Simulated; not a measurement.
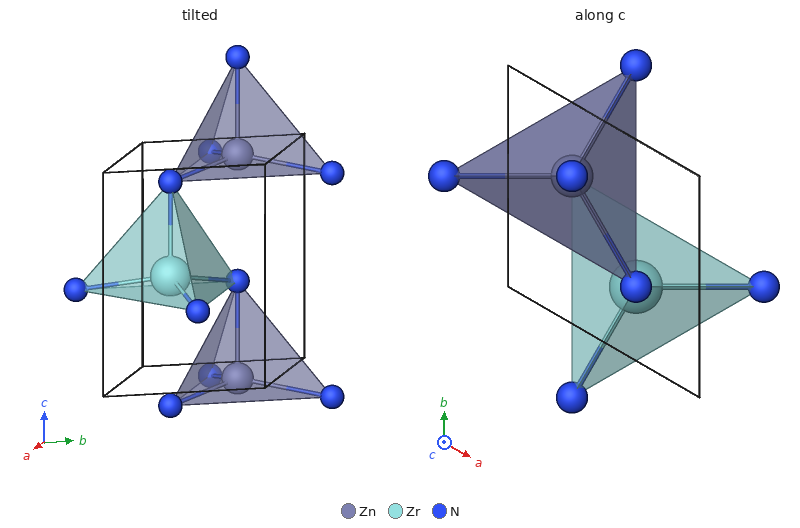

Crystal structure, polyhedral style, seen slightly off an axis and along the c axis. The wireframe shows the conventional unit cell. Some atoms of the next cells are drawn as well.

ZrZnN₂, space group P3m1 (No. 156), a = 3.573 Å, b = 3.573 Å, c = 4.829 Å, α = 90.00°, β = 90.00°, γ = 120.00°. The model was built from a structure type filled with these elements by a generator (whether the compound takes this form wasn't checked). Earlier steps of the study may have refined or changed the cell and positions. It went into a calculation with the program.

This one geometry was computed with an electronic-structure code (DFT, plane waves, PAW) at three levels of theory: HSE06, PBE and r2SCAN. It was relaxed beforehand with r2SCAN.

Which level gives the highest pressure at this volume, and what does that say about its equilibrium volume?

Highest: PBE (2.9 GPa), which points to the largest equilibrium volume. Lowest, with the smallest volume: HSE06 (-0.7 GPa). Levels within 0.5 GPa of each other can't be told apart.

How does the band gap change with the level of theory?

PBE: a gap of 1.03 eV, indirect; r2SCAN: a gap of 1.30 eV, indirect; HSE06: a gap of 2.04 eV, indirect.

Collect the results in a table.

| level | cutoff (eV) | k-mesh of the run's cell | gap (eV) | pressure (GPa) |
| --- | --- | --- | --- | --- |
| HSE06 | 420 | 6×6×4 | 2.04 | -0.7 |
| PBE | 420 | 12×12×6 | 1.03 | 2.9 |
| r2SCAN | 500 | 12×12×6 | 1.30 | 0.0 |

Gaps are taken on the k-mesh, the band path or extra points of each run.

Wall-clock times with 4 atoms in the input: PBE single point, 7.1 s; r2SCAN single point, 15 s; HSE06 single point, 77 s. They ran on 2 threads (processor not recorded). This isn't a like-for-like benchmark. The program was a development build.
